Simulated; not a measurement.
System: TlSbS₂.

Input

```
crystal:
  lattice:
    - [2.0044536414, 1.1472059948, 7.4005012765]
    - [-2.0218882131, 1.1774035587, 7.4005012765]
    - [0.0174345717, -2.3246095536, 7.4005012765]
  atoms:
    - { symbol: Tl, position: [1.0, 0.0, 0.0] }
    - { symbol: Sb, position: [0.5, 0.5, 0.5] }
    - { symbol: S, position: [0.2369974838, 0.2334238986, 0.2351710114] }
    - { symbol: S, position: [0.7630025162, 0.7665761014, 0.7648289886] }
kpoints:
  mp_grid: { grid: [8, 8, 8] }
  band_path:
    path:
      - [0.0, 0.0, 0.0]
      - [0.5, 0.5, 0.5]
      - [0.8168886123, 0.1831113877, 0.5]
      - [0.5, -0.1831113877, 0.1831113877]
      - [0.5, 0.0, 0.0]
      - [0.3415556938, -0.3415556938, 0.0]
      - [0.6584443062, 0.0, 0.3415556938]
      - [0.5, 0.0, 0.5]
    npoints: 1
hamiltonian:
  xc: pbe
scf:
  occupations: { method: fermi_dirac, width: 0.02 }
  n_extra_bands: 5
output:
  forces: true
  stress: true
  eigenvalues: true
  write_density: true
  write_potential: true
  elf: true
  volumetric_format: npy
```

Run with:

```sh
dft run input.yaml --threads 4 --pin off --max-ram 4608MiB --backend cpu --events-out ev --progress --plain --runs-dir out
```

Below, planes, directions and counts refer to the conventional cell (a = 4.00 Å, b = 4.03 Å, c = 7.75 Å, α = 75.08°, β = 75.12°, γ = 60.65°).

Space group P-1; started from the I-III-VI2 or I-V-VI2 ordering on rocksalt lattice prototype, which need not be the ambient phase; changed on purpose from its base cell (shear xy strain -1.5%).

These are results of DFT, PBE, plane waves, PAW, not measurements.

### What will maps of the valence pseudo-density and electron localisation function show?

Tl–S (3.17 Å): ρ is about 0.14 e/Å³ halfway; the ELF peaks at about 0.85 in the valence shell of S, 0.8 Å from its nucleus, and drops to about 0.15 between the two atoms.

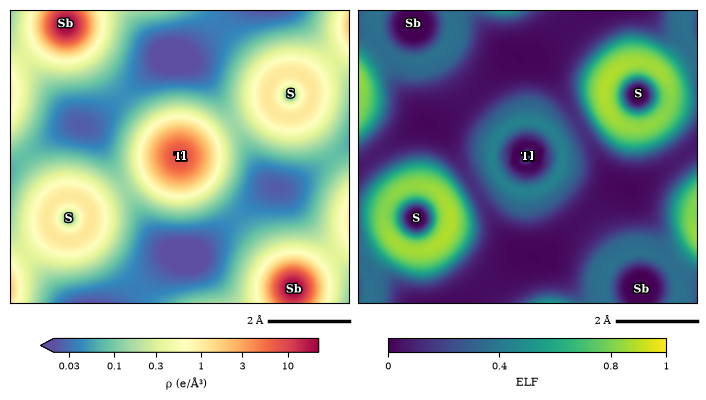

Computed valence pseudo-density and electron localisation function on the (11̄0) plane of the conventional cell, in this order. 

Timing: the PBE single point behind this (4 atoms in its input) took 11 s of wall time on 4 threads of Arm Neoverse V2, with a peak memory of 0.75 GiB. The host was shared, so the time is rough. The program was a development build.
